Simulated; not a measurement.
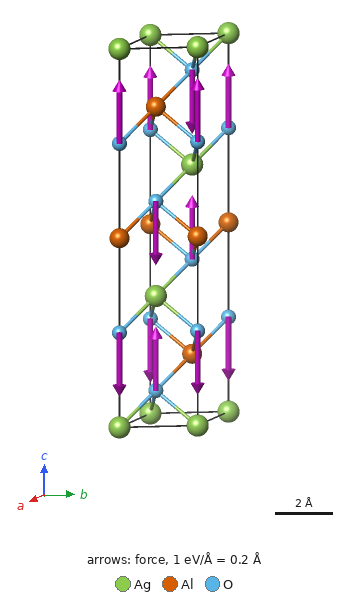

Starting geometry of solid AlAgO2 (a generated structure, set up in R-3m) with the computed forces as purple arrows. A ball-and-stick model of the conventional cell (3 times the calculation's cell), seen slightly off an axis. Lengths and directions refer to the drawn axes.

All numbers below come from DFT, PBE, plane waves, PAW. Set-up: plane-wave cutoff 420 eV; k-point mesh 10 × 10 × 10; occupations fermi dirac; smearing width 0.02 eV; no spin polarisation; cell and atoms relaxed; force threshold 0.005 eV/Å.

Is this structure relaxed? If not, where do the atoms go?

Answer. It isn't relaxed: the largest force vector, on O atoms, is 11.54 eV/Å. The atoms end up moving mostly along the starting forces (cosine between the two patterns 1.00). After 14 accepted moves (17 points after the start) the energy has fallen by 2154 meV per atom. Largest force component: 12 eV/Å at the start, under 0.0001 eV/Å at the end. The pressure goes from 157.71 to 0.00 GPa. The SCF was repeated 3 times at an unchanged geometry on a basis and grid sized afresh for the cell, which shifted the energy by 95.3 meV per atom at most. The largest moves relative to the cell, 0.51 Å, are those of O atoms. Al and Ag stay in place. The volume changes by +41.9 %, with a = b 2.784 → 2.893 Å (+3.9 %), c 13.638 → 17.925 Å (+31.4 %). Among the contacts that change: Ag–O 1.968 → 2.610 Å, Ag–Ag 2.784 → 2.893 Å, Al–O 1.968 → 1.938 Å. Bond angles that change, for instance: Ag–O–Ag 90.0° → 67.3°, O–Ag–O 90.0° → 67.3°, O–Ag–O 90.0° → 112.7°. The space group stays R-3m (No. 166). Cost: 79 s on 2 threads of Arm Neoverse N1, with other jobs on the host, peak memory 0.41 GiB.
